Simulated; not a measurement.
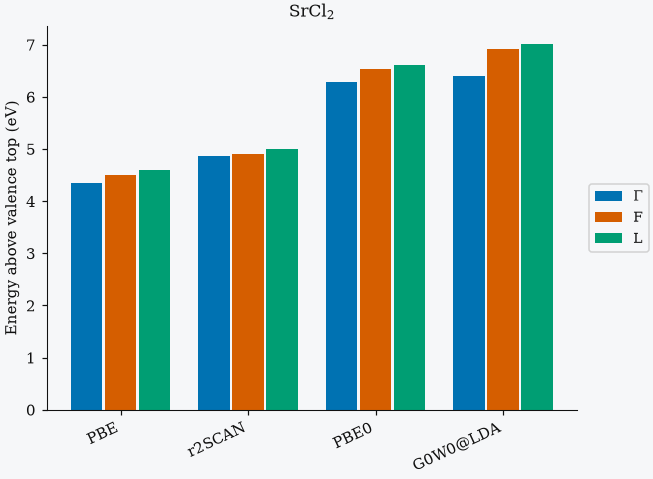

Lowest conduction level at each named k point, counted from the valence-band top at Γ, by several methods on one cell of SrCl$_{2}$, space group R3m (No. 160), 3 atoms in the primitive cell, relaxed with r2SCAN+rVV10; a = 4.171 Å, c = 18.405 Å (hexagonal axes). All runs are without spin-orbit coupling and carry no moments. In reduced coordinates of the cell that was run, F is (0.5, 0.5, 0) and L is (0.5, 0, 0).

```
  method  program  Γ (eV)  F (eV)  L (eV)
     PBE  unnamed    4.34    4.50    4.60
  r2SCAN  unnamed    4.87    4.91    5.00
    PBE0  unnamed    6.29    6.53    6.62
G0W0@LDA  unnamed    6.40    6.92    7.01
```

### Estimate the G0W0@r2SCAN values. It was run as: r2SCAN, built-in PAW set, 4×4×4 k mesh, 500 eV cutoff, fixed occupations, G0W0 with empty bands 347, screening cutoff 140 eV and frequency treatment contour deformation.

It starts from r2SCAN, whose row gives 4.87 eV at Γ. G0W0@r2SCAN gives 6.82 eV at Γ, 7.29 eV at F and 7.37 eV at L, which is +1.95 eV from r2SCAN at Γ.

### Does G0W0@r2SCAN shift these levels rigidly from r2SCAN?

The shifts are +1.95 eV at Γ, +2.38 eV at F and +2.37 eV at L, and at points that aren't plotted +2.05 eV (Z): over the named points that both runs hold, a spread of 0.43 eV on a mean of 2.19 eV, so one shift describes them only roughly.

### How do the methods rank at Γ?

From low to high: PBE 4.34, r2SCAN 4.87, PBE0 6.29, G0W0@LDA 6.40, G0W0@r2SCAN 6.82 eV. Too close to rank are PBE0 against G0W0@LDA (different meshes).

Settings. PBE: built-in PAW set, 8×8×8 k mesh, 420 eV cutoff, Fermi-Dirac smearing of 0.02 eV. r2SCAN: built-in PAW set, 8×8×8 k mesh, 500 eV cutoff, fixed occupations. PBE0: built-in PAW set, 6×6×6 k mesh, 420 eV cutoff, fixed occupations. G0W0@LDA: LDA, built-in PAW set, 4×4×4 k mesh, 420 eV cutoff, fixed occupations, G0W0 with empty bands 347, screening cutoff 140 eV and frequency treatment contour deformation.

These are five of the 10 methods that were run on this cell. The cell was built by a generator and needn't be a form met in nature. r2SCAN, PBE0, G0W0@LDA and G0W0@r2SCAN: the PAW data sets were made with another functional. LDA, GGA and most meta-GGA functionals understate gaps. G0W0@LDA and G0W0@r2SCAN: the k mesh is coarse, so the values aren't converged. In reduced coordinates of the cell that was run, Z is (0.5, 0.5, 0.5). The GW values are at finite bands, cutoffs and mesh, short of the basis limit.

Cost: 5 timed runs behind this (inputs of 3 atoms) took 9.8 s to 6 min of wall time each (median 3.7 min), on 2 threads of Arm Neoverse V1 or Arm Neoverse V2. For example: PBE band structure, 9.8 s; r2SCAN single point, 18 s; PBE0 single point, 3.7 min. Launch command of the longest: `dft run input.yaml --threads 2 --pin off --max-ram 3686MiB --backend cpu --events-out ev --progress --plain --runs-dir out`. The times give a sense of scale, and aren't a controlled comparison. The hosts were shared, so the times are rough. The program was a development build.
